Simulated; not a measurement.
ThP

Input file:

```
crystal:
  lattice:
    - [1.9172715656, -5.6132409881, 0.0]
    - [1.9172715656, 5.6132409881, 0.0]
    - [0.0, 0.0, 4.4527669512]
  atoms:
    - { symbol: Th, position: [0.8723880403, 0.1276119597, 0.25] }
    - { symbol: Th, position: [0.1276119597, 0.8723880403, 0.75] }
    - { symbol: P, position: [0.6111561842, 0.3888438158, 0.25] }
    - { symbol: P, position: [0.3888438158, 0.6111561842, 0.75] }
basis:
  ecutwfc: 420
  ecutrho_ratio: 4
kpoints:
  mp_grid: { grid: [8, 8, 8] }
hamiltonian:
  xc: pbesol
scf:
  occupations: { method: gaussian, width: 0.05 }
output:
  forces: true
  stress: true
  eigenvalues: true
  write_density: true
  write_potential: true
  elf: true
  volumetric_format: npy
relax:
  f_tol: 0.01
  max_steps: 40
  cell: { stress_tol: 0.1, fix: [volume] }
```

Launched as:

```sh
dft run input.yaml --threads 4 --pin off --max-ram 4096MiB --backend cpu --events-out ev --progress --plain --runs-dir out
```

Below, planes, directions and counts refer to the conventional cell (a = 3.84 Å, b = 11.28 Å, c = 4.43 Å, α = 90.00°, β = 90.00°, γ = 90.00°).

The fields are those of the relaxed geometry.

Space group Cmcm; started from the CrB prototype, which need not be the ambient phase; changed on purpose from its base cell (volume × 1.040); computed pressure about −3 GPa in this cell.

Computed with DFT PBEsol, scalar-relativistic, plane waves, PAW.

In a PAW calculation such maps are meaningful between the atoms, not at the nuclei.

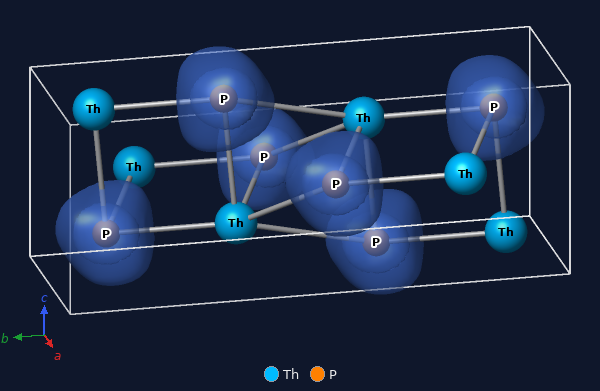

Figure 1. Isosurface of the electron localisation function at 0.75 (blue), seen at an oblique angle. Core shells and regions of very low density are left out. Sticks mark near contacts.

What do the ELF domains correspond to?

At this value the surface marks out four regions wrapped around P (the valence shell of each), counted in one cell of 8 atoms. Any copies at cell faces, edges or corners count once. Profiles from the grid: Th–P (2.93 Å): the ELF peaks at about 0.80 in the valence shell of P, 0.8 Å from its nucleus, and drops to about 0.25 between the two atoms. Th–P (3.32 Å): the ELF peaks at about 0.85 in the valence shell of P, 1.0 Å from its nucleus, and drops to about 0.15 between the two atoms.

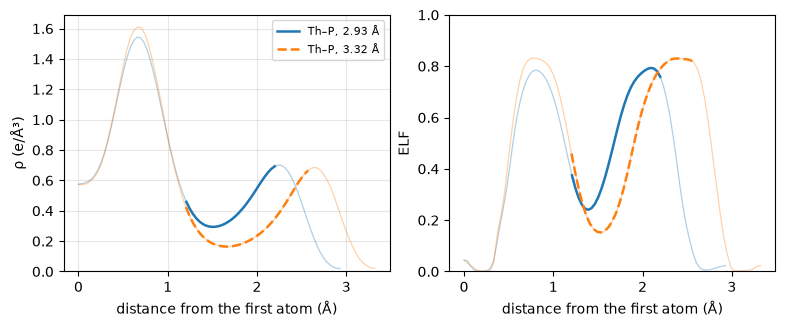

Figure 2. Valence pseudo-density and ELF along straight lines between neighbouring atoms. Thin, pale parts lie inside the atomic spheres.

What can be read from the curves?

Th–P (2.93 Å): ρ is about 0.3 e/Å³ halfway; the ELF peaks at about 0.80 in the valence shell of P, 0.8 Å from its nucleus, and drops to about 0.25 between the two atoms.
Th–P (3.32 Å): ρ at the midpoint is about 0.16 e/Å³; the ELF peaks at about 0.85 in the valence shell of P, 1.0 Å from its nucleus, and drops to about 0.15 between the two atoms.

Does the calculation make it a metal, or give it a gap?

It has no gap at the Fermi level in this calculation.

Timing: a run of the PBEsol fixed-volume relaxation behind this (4 atoms in its input) took 22 s of wall time on 4 threads of Arm Neoverse V2. The host was shared, and the program was a development build.
